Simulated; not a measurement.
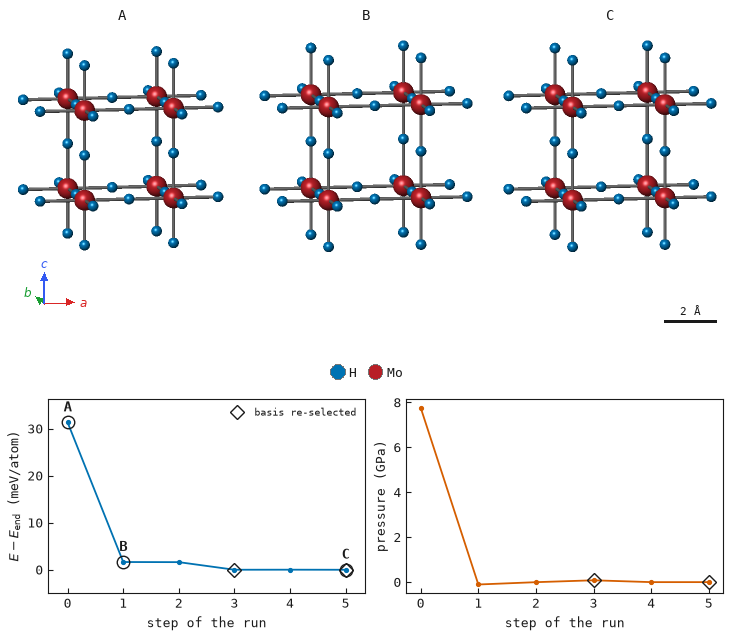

Frames of a relaxation of crystalline MoH$_{3}$ (a generated structure, set up in Pm-3m), marked on the history of the run. The picture is a ball-and-stick view of the cell of the calculation, seen slightly off an axis.

Level of theory: DFT PBE, scalar-relativistic, plane waves, PAW. (plane-wave cutoff 420 eV; k-point mesh 14 × 14 × 14; occupations gaussian; smearing width 0.1 eV; collinear spin; cell and atoms relaxed; force threshold 0.01 eV/Å; at most 80 steps)

Q: What happens along the run?

A: The energy falls by 31.3 meV per atom in 3 accepted moves (5 points after the start). All forces vanish by symmetry, so only the cell relaxes. Pressure: 7.76 GPa at the start and 0.00 GPa at the end. At 2 points the geometry stayed and the basis and grid were re-selected for the new cell (energy shift of 1.6 meV per atom at most each time). No atom moves by more than 0.005 Å relative to the cell. The volume changes by +12.2 %, with a = b = c 3.531 → 3.669 Å (+3.9 %). Some distances before and after: H–Mo 1.765 → 1.834 Å. The space group stays Pm-3m (No. 221). The run took 76 s on 1 thread of Intel(R) Xeon(R) Processor @ 2.70GHz, on a shared host, peak memory 0.46 GiB. Energy changes below include the shifts from bases selected anew. From step 0 to 1: volume +12.2 %, energy −29.7 meV per atom. From step 1 to 5: energy −1.6 meV per atom.
